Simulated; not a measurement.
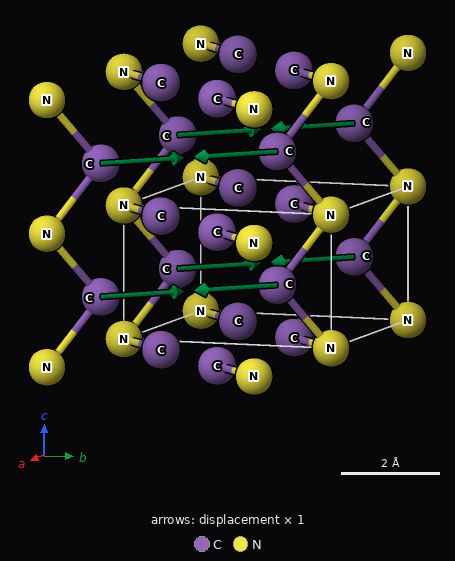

This is a relaxation of a crystal of C$_{4}$N (a generated structure, set up in Cmmm) (coarse preliminary run). The starting structure is drawn; green arrows show the displacements (the part carried along by the change of the cell is left out), at their true length.

A ball-and-stick model of the cell of the calculation, repeated 2 × 1 × 2 with one cell outlined, seen slightly off an axis.

Method: DFT PBE, scalar-relativistic, plane waves, PAW.

Input file:
```yaml
crystal:
  lattice:
    - [3.09131206, -3.24609222, 0.0]
    - [3.09131206, 3.24609222, 0.0]
    - [0.0, 0.0, 2.77590387]
  atoms:
    - { symbol: C, position: [0.81059999, 0.18940001, 0.5] }
    - { symbol: C, position: [0.18940001, 0.81059999, 0.5] }
    - { symbol: C, position: [0.2852, 0.2852, 0.0] }
    - { symbol: C, position: [0.7148, 0.7148, 0.0] }
    - { symbol: "N", position: [0.0, 0.0, 0.0] }
basis:
  ecutwfc: 420
kpoints:
  mp_grid: { grid: [4, 4, 6] }
hamiltonian:
  xc: pbe
scf:
  occupations: { method: gaussian, width: 0.1 }
  lower_state_search: "off"
output:
  forces: true
  stress: true
  eigenvalues: true
relax:
  adjacent_minimum: "off"
  f_tol: 0.04
  max_steps: 70
  cell: { stress_tol: 0.4 }
```

Launched with:
```bash
dft run input.yaml --threads 1 --pin off --max-ram 2560MiB --backend cpu --events-out ev --progress --plain --runs-dir out
```

### Atoms of which element are displaced furthest, and by how much?

Carbon: up to 1.95 Å, against 0.00 Å for nitrogen.

### What happened in the run?

The largest moves relative to the cell, 1.95 Å, are those of C1 and C2. C2 goes along [1 −1 0]. N stays in place. Cell: a = b 4.483 → 4.888 Å (+9.0 %), c 2.776 → 2.561 Å (−7.7 %), γ 92.8° → 121.6°. Volume −6.5 %. Near-neighbour distances that change, for instance: C1–C2 4.033 → 1.394 Å, C1–N5 1.854 → 3.792 Å, C1–C3 2.785 → 1.846 Å, C3–N5 1.763 → 1.252 Å. New near contacts form: C1–C2 (4.03 → 1.39 Å). The space group stays Cmmm (No. 65). The energy falls by 2146 meV per atom in 23 accepted moves (28 points after the start). Largest force component: 1.6 eV/Å at the start, 0.024 eV/Å at the end. The pressure goes from −20.98 to 0.10 GPa. The line search rejected the trial step at point 9 of the run, counted from 0. The SCF was repeated 4 times at an unchanged geometry on a basis and grid sized afresh for the cell, which shifted the energy by 7.9 meV per atom at most. The run took 33 s on 1 thread of Intel(R) Xeon(R) Platinum 8488C (Sapphire Rapids), on a shared host, peak memory 0.39 GiB.

Limits of the set-up: the k-point mesh may be coarse for a cell with partly filled bands.
